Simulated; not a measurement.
A series of calculations on InSe

**1. Relaxation**

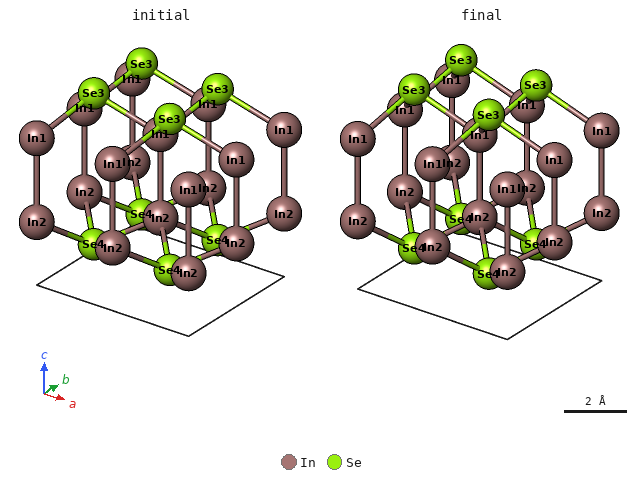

The structure of a slab of composition InSe (coarse preliminary run) before (left) and after (right) a relaxation, at one scale.

Style: ball-and-stick. Shown: the 2 × 2 repeat of the cell, outlined in the plane, without the vacuum, slightly off an axis.

Theory: DFT PBE+D3(BJ), scalar-relativistic, plane waves, PAW. Settings: plane-wave cutoff 420 eV; k-point mesh 6 × 6 × 1; occupations gaussian; smearing width 0.1 eV; no spin polarisation; cell and atoms relaxed; force threshold 0.05 eV/Å; at most 80 steps.

Summarise the run.

Answer. After 4 accepted moves (6 points after the start) the energy has fallen by 0.107 eV per cell of the calculation. Largest force component: 0.9 eV/Å at the start, 0.00083 eV/Å at the end. The line search rejected the trial step at point 1 of the run, counted from 0. The SCF was repeated once at an unchanged geometry on a basis and grid sized afresh for the cell, which shifted the energy by 0.6 meV per cell of the calculation at most. The largest moves relative to the cell and the layer's centre, 0.13 Å, are those of Se3 and Se4. Se3 goes along the normal (+c). Largest moves by element: Se 0.13 Å, In 0.02 Å. In the plane the drawn cell goes a 8.174 → 8.058 Å (−1.4 %), b 8.174 → 8.058 Å (−1.4 %). Some distances before and after: In1–In2 2.840 → 2.794 Å, In1–Se3 2.620 → 2.662 Å. Among the angles between lasting bonds that change: Se3–In1–Se3 102.5° → 98.4°, In1–Se3–In1 102.5° → 98.4°, In2–In1–Se3 115.8° → 119.1°. The run took 98 s on 2 threads of Intel(R) Xeon(R) Processor @ 2.50GHz (Skylake/Cascade Lake) (shared host), peak memory 0.7 GiB.

**2. Relaxation**

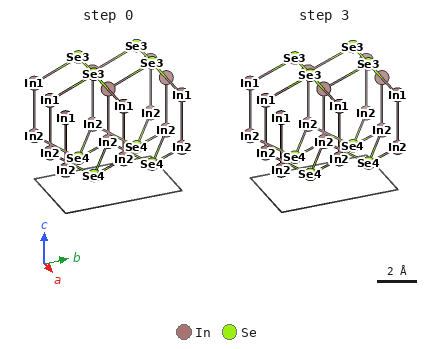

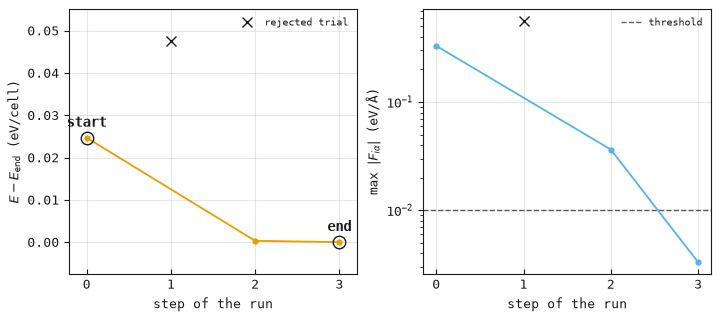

First and last geometry of a relaxation of a slab of composition InSe, with the history of the run. The picture is a ball-and-stick view of the 2 × 2 repeat of the cell, outlined in the plane, without the vacuum, seen slightly off an axis.

Case: strain along x +0.050, atoms relaxed.

Theory: DFT PBE+D3(BJ), scalar-relativistic, plane waves, PAW. Settings: plane-wave cutoff 420 eV; k-point mesh 12 × 12 × 1; occupations gaussian; smearing width 0.02 eV; no spin polarisation; atoms relaxed in a fixed cell; force threshold 0.01 eV/Å; at most 40 steps.

Did the run converge, and what did it change?

It converged. After 2 accepted moves (3 points after the start) the energy has fallen by 24.7 meV per cell of the calculation. Largest force component: 0.33 eV/Å at the start, 0.0033 eV/Å at the end. The line search rejected the trial step at point 1 of the run, counted from 0. The largest moves relative to the layer's centre, 0.058 Å, are those of Se3 and Se4. Se4 goes at 20° to the normal (+c side). By element the largest moves are Se 0.058 Å, In 0.020 Å. The lattice vectors keep their values. Some distances before and after: In1–Se3 2.739 → 2.695 Å, In1–Se3 (another image) 2.662 → 2.670 Å, In1–In2 2.795 → 2.801 Å. Among the angles between lasting bonds that change: In1–Se3–In1 101.1° → 103.3°, Se3–In1–Se3 101.1° → 103.3°. The run took 5 min on 2 threads of Intel(R) Xeon(R) Processor @ 2.50GHz (Skylake/Cascade Lake), with other jobs on the host, peak memory 1.1 GiB.

**3. Series**

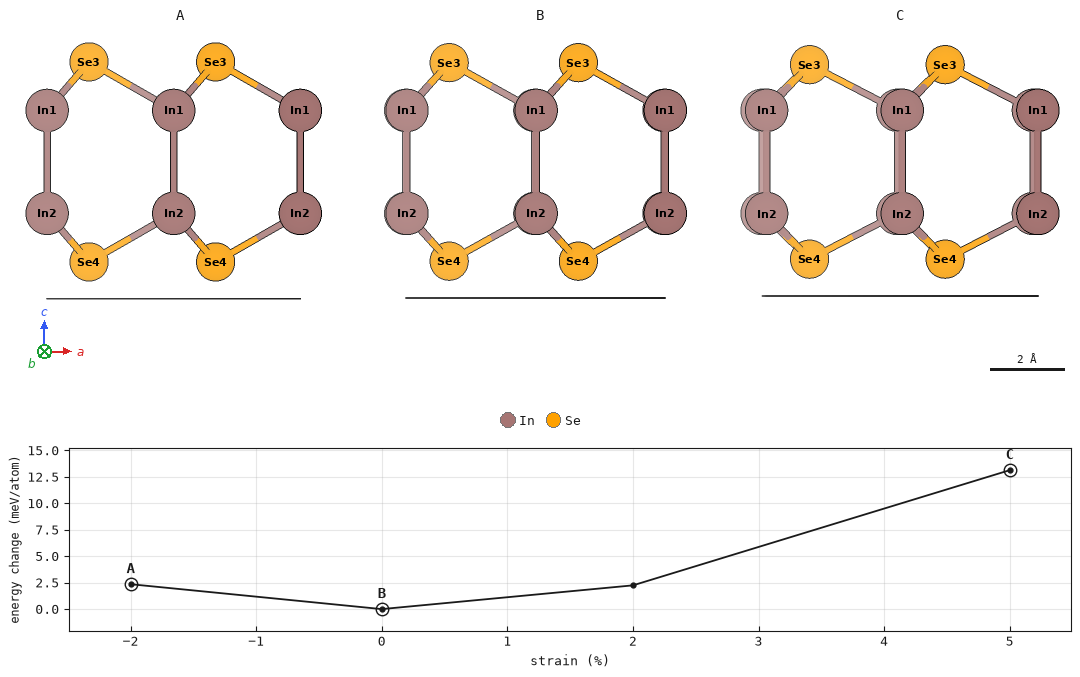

Members of a series of calculations on a slab of composition InSe, marked on the first curve. Style: ball-and-stick. Shown: the 2 × 1 repeat of the cell, outlined in the plane, without the vacuum, along the b axis.

These are results of DFT PBE+D3(BJ), scalar-relativistic, plane waves, PAW, not measurements. (plane-wave cutoff 420 eV; k-point mesh 12 × 12 × 1; occupations gaussian; smearing width 0.02 eV; no spin polarisation)

Q: Describe the series.

A: A sheet under strain in its plane, along x. A (strain −2.0 %): energy change 2.4 meV/atom. B (strain 0.0 %): energy change 0.0 meV/atom. C (strain 5.0 %): energy change 13.1 meV/atom. The rest compares A with C. In the plane the drawn cell goes a 7.893 → 8.457 Å (+7.1 %), b 4.007 → 4.078 Å (+1.8 %). Some distances before and after: In–Se 2.652 → 2.670 to 2.695 Å, In–In 2.793 → 2.801 Å.
